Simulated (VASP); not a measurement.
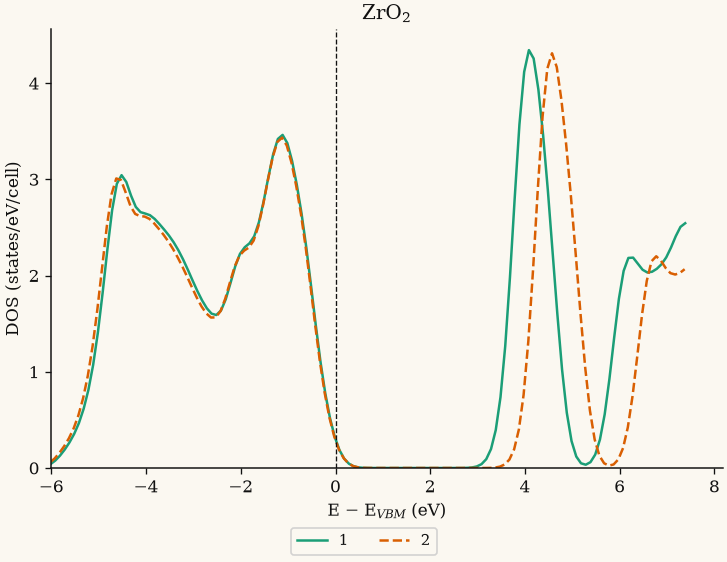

Total densities of states of fluorite-type ZrO$_{2}$, space group Fm-3m (No. 225), 3 atoms in the primitive cell (cubic a = 5.116 Å), by two methods on the same cell. The DOS curves are built from the levels of the k mesh with Gaussians 0.55 eV wide, which also blur the band edges; ripples of that width can come from the mesh. Each is counted from its own valence-band top.

Question: Which curve is which? The methods: r2SCAN, PBE.

Answer: 1 is PBE; 2 is r2SCAN. PBE gives a gap of 3.31 eV and r2SCAN gives a gap of 3.82 eV.

Settings. PBE: VASP PAW PBE potentials, release 64 (Zr_sv, O), no spin polarisation, no spin-orbit coupling, 10×10×10 k mesh, 520 eV cutoff, Gaussian smearing of 0.02 eV (VASP). r2SCAN: VASP PAW PBE potentials, release 64 (Zr_sv, O), no spin polarisation, no spin-orbit coupling, 10×10×10 k mesh, 520 eV cutoff, Gaussian smearing of 0.02 eV (VASP 6.6.1).

Gaps are the smallest over all k points computed. The cell is at −4 GPa in r2SCAN and 0 GPa in PBE. LDA, GGA and most meta-GGA functionals understate gaps. r2SCAN: the PAW data sets were made with another functional. The usual form of ZrO2 is monoclinic (baddeleyite).

Wall times with 3 atoms in the input: PBE band structure, 1.7 min; r2SCAN band structure, 3.8 min. They ran on one MPI rank of Intel Xeon Platinum 8488C (Sapphire Rapids). Launch command: `mpirun -np 1 vasp_std > vasp.out`. The times give a sense of scale, and aren't a controlled comparison. The hosts were shared with other jobs, which can slow a run.
